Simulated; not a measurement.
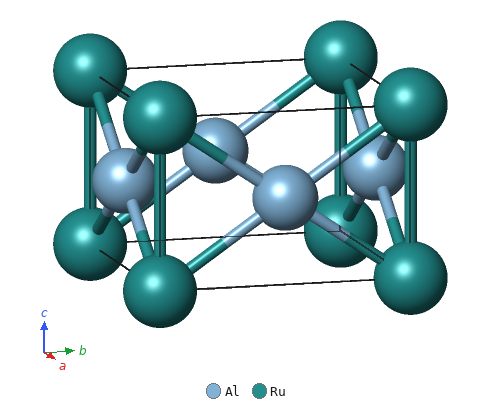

We look at a ball-and-stick model of the crystal slightly off an axis. The parallelepiped is the conventional unit cell. Cell: a = 4.22 Å, b = 4.22 Å, c = 2.86 Å, α = 90.00°, β = 90.00°, γ = 90.00°.

It goes back to a random cell made by a generator, so it need not be a real form of the compound. Earlier steps of the study may have refined or changed the cell and positions. It went into a calculation with the program.

> Describe the crystal.

Its composition is Al₂Ru. It belongs to space group P4/mmm (No. 123) and has a primitive tetragonal lattice. There are 3 atoms in the cell: 2 Al, 1 Ru. Counting contacts within bonding distance, the coordination numbers are Al 6 and Ru 10.

Computational set-up: DFT PBE, scalar-relativistic, plane waves, PAW, a cutoff energy of 420 eV, Brillouin-zone sampling on a 12×12×16 mesh, Gaussian smearing of 0.1 eV, no spin polarisation.

> Predict the gap.

No gap: in this calculation bands cross the Fermi level.

> What net charge does each kind of atom have (Bader)?

Al +1.56 e; Ru -3.11 e.

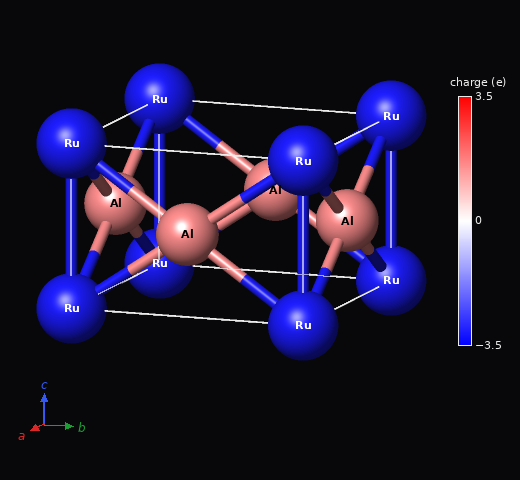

The atoms coloured by those charges. The run's cell of 3 atoms is drawn.

> Do the forces and the stress vanish for this geometry?

Yes. All forces vanish to within 0.01 eV/Å. The pressure is 0.0 GPa, close to zero.

The PBE single point behind this (3 atoms in its input) took 79 s on one thread of Intel Xeon Platinum 8259CL (Skylake/Cascade Lake), with a peak memory of 0.56 GiB. Command: `dft run input.yaml --threads 1 --pin off --max-ram 2560MiB --backend cpu --events-out ev --progress --plain --runs-dir out`. The host was shared with other jobs. The program was a development build.
